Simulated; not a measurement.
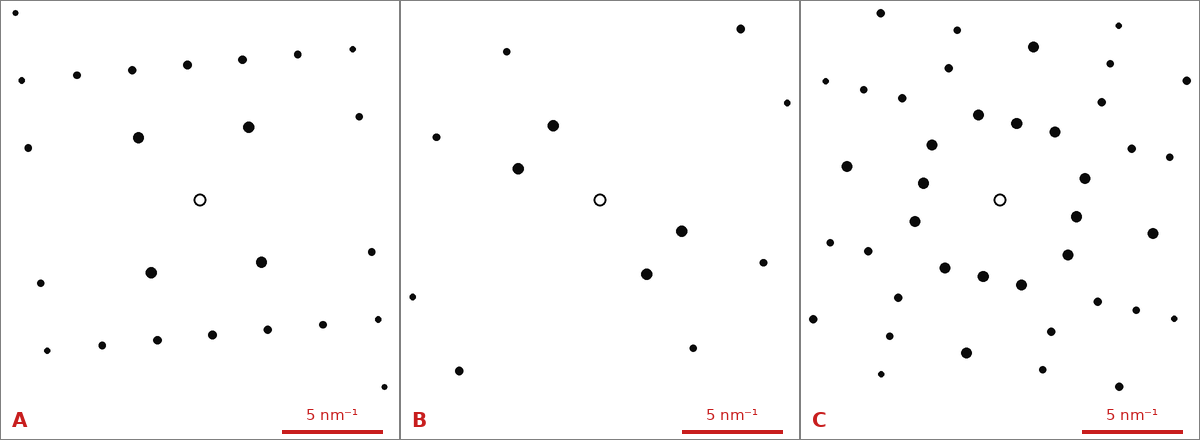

Simulated selected-area electron diffraction patterns (120 kV, kinematic approximation, thin crystal, B = 0.5 Å² for all atoms).

All three come from Mo, space group Pm-3n (No. 223), a = 5.11 Å. Structure: coordinates from a relaxation with DFT, BLYP, plane waves (420 eV) with PAW, scalar-relativistic; the starting structure was generated, so it need not be a known form of this composition.

```tsv
atom	site	symmetry	x	y	z
Mo	2a	m-3.	0.0000	0.0000	0.0000
Mo	6c	-4m.2	0.2500	0.0000	0.5000
```

### Assign the zone axes [001], [211], [221] to A, B and C.

A is [211]: rectangular net of 0 1 -1 (itself too weak to see) at d = 3.61 Å and -1 1 1 (itself extinct) at d = 2.95 Å, at 90.0°. B is [221]: centred rectangular net of 1 -1 0 (itself too weak to see) at d = 3.61 Å and 1 0 -2 at d = 2.28 Å, at 71.6°. C is [001]: square net of 1 0 0 (itself extinct) at d = 5.11 Å and 0 1 0 (itself extinct) at d = 5.11 Å, at 90.0°.

The BLYP relaxation behind this (8 atoms in its input) took 7.5 s (wall time) on 4 threads of Arm Neoverse V2, with a peak memory of 0.52 GiB. The host was shared with other jobs. The program was a development build.
